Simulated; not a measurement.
**InW$_{4}$S$_{8}$: nudged elastic band**

- system: InW$_{4}$S$_{8}$ (slab, 13 atoms in the cell)
- method: DFT PBE, scalar-relativistic, plane waves, PAW, PAW set soft_1

One setting was made poor on purpose. It belongs to a series of runs on one base structure; here: an input spoilt on purpose.

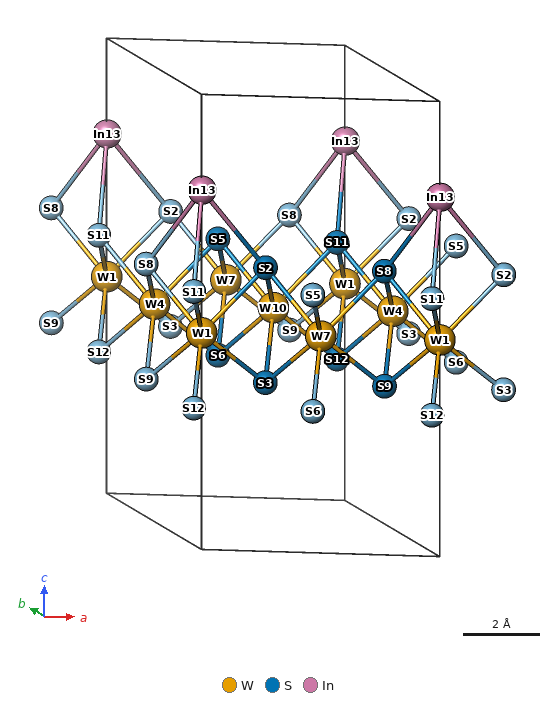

**Figure 1.** The input geometry (ball-and-stick view of the cell of the calculation, with the vacuum cut short, seen slightly off an axis; neighbours outside the cell are drawn fainter; atoms are numbered from 1 in the order of the input). An atom can appear more than once, as a periodic image.

### Input file
```yaml
crystal:
  lattice:
    - [6.36, 0.0, 0.0]
    - [-3.18, 5.507922, 0.0]
    - [0.0, 0.0, 14.15]
  atoms:
    - { symbol: W, position: [0.00287889, 0.00485822, 0.17968741] }
    - { symbol: S, position: [0.3398767, 0.17755142, 0.29188532] }
    - { symbol: S, position: [0.33896283, 0.17725525, 0.06904232] }
    - { symbol: W, position: [0.00814953, 0.51425276, 0.18007084] }
    - { symbol: S, position: [0.33893974, 0.67697621, 0.29327322] }
    - { symbol: S, position: [0.33907937, 0.67723038, 0.06776027] }
    - { symbol: W, position: [0.50362529, 0.00637436, 0.18014076] }
    - { symbol: S, position: [0.83858573, 0.17752873, 0.29188038] }
    - { symbol: S, position: [0.83920431, 0.17726879, 0.06904657] }
    - { symbol: W, position: [0.50700978, 0.51425418, 0.18007136] }
    - { symbol: S, position: [0.83816734, 0.67541175, 0.29340703] }
    - { symbol: S, position: [0.83821578, 0.67551438, 0.06739858] }
    - { symbol: In, position: [0.01042191, 0.01994515, 0.45471055] }
magnetization:
  spin_polarized: true
basis:
  ecutwfc: 420.0
kpoints:
  mp_grid: { grid: [3, 3, 1] }
hamiltonian:
  xc: pbe
  pseudopotentials: { kind: paw, paw: { folder: soft_1 } }
scf:
  occupations: { method: fermi_dirac, width: 0.02 }
  lower_state_search: "off"
  max_iter: 95
neb:
  images: 0
  f_tol: 0.05
  max_iterations: 8
  order_check: false
  final_atoms:
    - { symbol: W, position: [0.00700976, 0.01425414, 0.18007136] }
    - { symbol: S, position: [0.33816732, 0.17541171, 0.29340703] }
    - { symbol: S, position: [0.33821576, 0.17551434, 0.06739858] }
    - { symbol: W, position: [0.00362527, 0.50637432, 0.18014076] }
    - { symbol: S, position: [0.33858571, 0.67752869, 0.29188038] }
    - { symbol: S, position: [0.33920429, 0.67726875, 0.06904657] }
    - { symbol: W, position: [0.50814951, 0.01425272, 0.18007084] }
    - { symbol: S, position: [0.83893972, 0.17697617, 0.29327322] }
    - { symbol: S, position: [0.83907935, 0.17723034, 0.06776027] }
    - { symbol: W, position: [0.50287887, 0.50485818, 0.17968741] }
    - { symbol: S, position: [0.83987668, 0.67755138, 0.29188532] }
    - { symbol: S, position: [0.83896281, 0.67725521, 0.06904232] }
    - { symbol: In, position: [0.51042189, 0.51994511, 0.45471055] }
```

Hardware: 4 threads of Arm Neoverse V2, 24 GiB of memory available, shared host.

Launched with:
```bash
dft run input.yaml --threads 4 --pin off --max-ram 10240MiB --backend cpu --events-out ev --progress --plain --runs-dir out
```

### What the program printed
```
Error: invalid value for `neb.images`: must be ≥ 1; got 0
```

### What the run reported

- outcome: refused by the program

The program refused the input: “invalid value for `neb.images`: must be ≥ 1; got 0” A deliberately poor setting: bad input.

The PBE path search behind this (13 atoms in its input) lasted 0.02 s of wall time on 4 threads of Arm Neoverse V2. The machine was shared, so the time is rough. The program was a development build.
